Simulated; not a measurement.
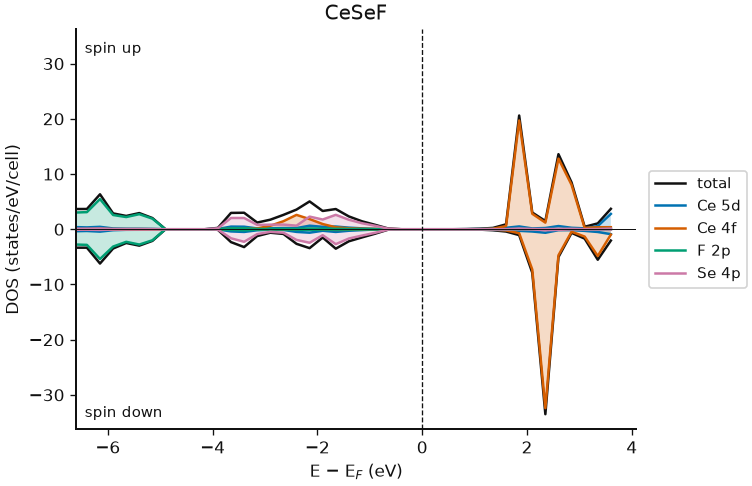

Density of states. Energies are counted from the Fermi level. The partial curves are projected on Löwdin-orthogonalised atomic shells. Spin-down states are drawn negative.

System: CeSeF, space group P4/nmm, 6 atoms in the cell, a structure borrowed from another compound.

Method: DFT with r2SCAN, PAW plane waves, Ueff = 3.29 eV on Ce f, spin-polarised, 6×6×4 k mesh.

Question: Metal or insulator, going by the density of states?

Answer: There is a gap; over the k points computed it is 1.20 eV.

Question: How wide is the upper valence band?

Answer: The upper group of valence states starts about 3.3 eV under the valence-band top (which lies at −0.6 eV on this axis), with a gap beneath it; it holds about 14 electrons a cell.

Question: Which states form the top of the valence band?

Answer: By projected weight, the top eV of the valence band is Se 4p (75 %).

Question: What do the unequal spin channels mean for the moment?

Answer: The two spin channels differ: the cell has a net moment of 2.0 μB, with spin up in the majority.

The run kept no symmetry, so the electronic state (orbital or magnetic order) can be less symmetric than the lattice. The run may have settled in a state above the lowest, so this need not be the ground state. The structure was built from a prototype or by substitution, so it need not be a known phase.

Time and hardware: the run behind this (6 atoms in its input) took 8.4 min (wall time) on one thread of Arm Neoverse V2, with a peak memory of 1.7 GiB. The command was `dft run input.yaml --threads 1 --pin off --max-ram 2560MiB --backend cpu --events-out ev --progress --plain --runs-dir out`. The host was shared, and the program was a development build.
